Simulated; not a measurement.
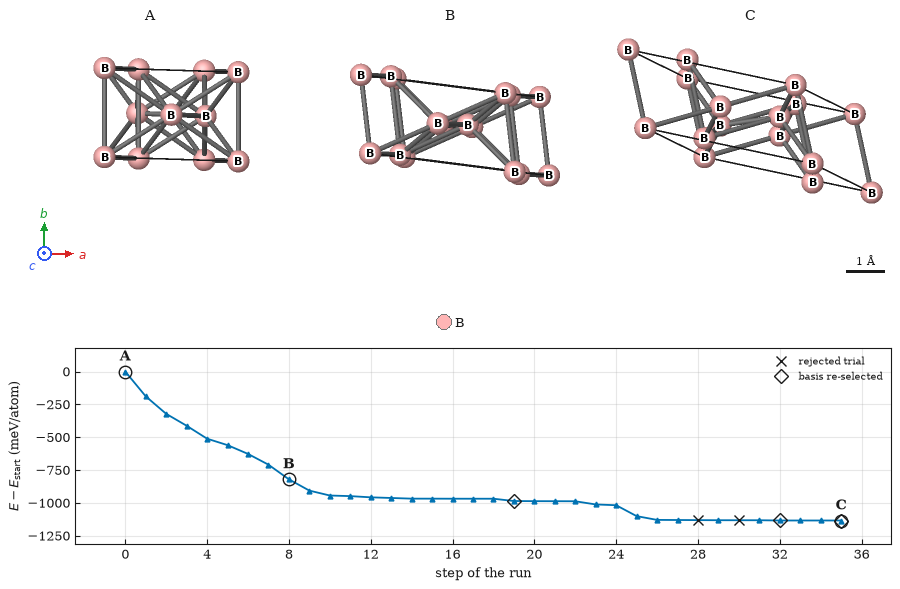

Frames of a relaxation of crystalline B (a generated structure, set up in P-1) (coarse preliminary run), marked on the history of the run. The picture is a ball-and-stick view of the larger cell on standard axes (2 times the calculation's cell), seen along the c axis.

The calculation used DFT PBE, scalar-relativistic, plane waves, PAW. Settings: plane-wave cutoff 420 eV; k-point mesh 8 × 8 × 4; occupations gaussian; smearing width 0.1 eV; no spin polarisation; cell and atoms relaxed; force threshold 0.04 eV/Å; at most 70 steps.

Describe the path.

Answer. The energy falls by 1134 meV per atom in 30 accepted moves (35 points after the start). Largest force component: 0.62 eV/Å at the start, 0.00065 eV/Å at the end. The pressure goes from −35.83 to 0.01 GPa. The line search rejected the trial steps at points 28, 30 of the run, counted from 0. The SCF was repeated 3 times at an unchanged geometry on a basis and grid sized afresh for the cell, which shifted the energy by 17.5 meV per atom at most. The largest moves relative to the cell, 0.25 Å, are those of B atoms. Cell: a 3.719 → 4.982 Å (+34.0 %), b 2.344 → 2.137 Å (−8.8 %), c 5.598 → 5.684 Å (+1.5 %), α 90.1° → 70.9°, β 108.7° → 132.6°, γ 91.7° → 115.4°. Volume −13.1 %. Some distances before and after: B–B 2.227 → 3.104 Å, B–B 2.164 → 2.760 Å, B–B 2.357 → 2.822 Å, B–B 2.189 → 1.737 Å. The space group (tolerance 0.01 Å) goes from P-1 (No. 2) to C2/m (No. 12). Cost: 2.6 min on 1 thread of Intel(R) Xeon(R) Processor @ 2.50GHz (Skylake/Cascade Lake) (shared host), peak memory 0.37 GiB. Energy changes below include the shifts from bases selected anew. From step 0 to 8: B atoms move most (0.61 Å), volume −16.5 %, energy −820 meV per atom. From step 8 to 35: B atoms move most (0.63 Å), volume +4.2 %, energy −314 meV per atom.

```tsv
step	E − E(0), meV/atom	largest force component, eV/Å	pressure, GPa	volume, Å³/atom	note
0	0.00	0.6229	-35.83	7.700	
1	-188.44	0.6186	-26.83	6.955	
2	-321.70	0.5560	-10.79	6.306	
3	-412.44	0.5962	12.27	5.847	
4	-510.96	0.2411	20.20	5.807	
5	-560.05	0.1662	8.67	6.103	
6	-626.81	0.3926	1.85	6.326	
7	-708.77	0.2839	3.72	6.374	
8	-820.25	0.0834	6.53	6.428	
9	-906.20	0.2033	11.84	6.485	
10	-943.49	0.8046	2.98	6.807	
11	-948.12	0.6662	-3.98	7.078	
13	-962.28	0.1727	-0.65	6.947	
14	-967.37	0.0377	0.41	6.880	
15	-967.50	0.0458	0.02	6.904	
17	-967.96	0.0149	0.00	6.902	
18	-967.98	0.0300	0.15	6.906	
19	-985.48	0.0346	1.53	6.906	same geometry, new basis
21	-986.84	0.0357	-0.06	7.009	
22	-987.28	0.0489	-0.77	7.022	
23	-1011.58	1.2117	-8.84	7.042	
24	-1017.48	0.9720	0.99	6.805	
26	-1129.20	0.0875	-1.24	6.668	
27	-1129.98	0.3901	0.16	6.660	
28	-1129.14	0.1908	3.66	6.584	rejected
30	-1130.93	0.0746	-0.50	6.722	rejected
31	-1131.83	0.0060	0.00	6.687	
32	-1133.72	0.0055	0.23	6.687	same geometry, new basis
34	-1133.76	0.0006	0.01	6.695	
35	-1133.78	0.0007	0.01	6.695	same geometry, new basis
```
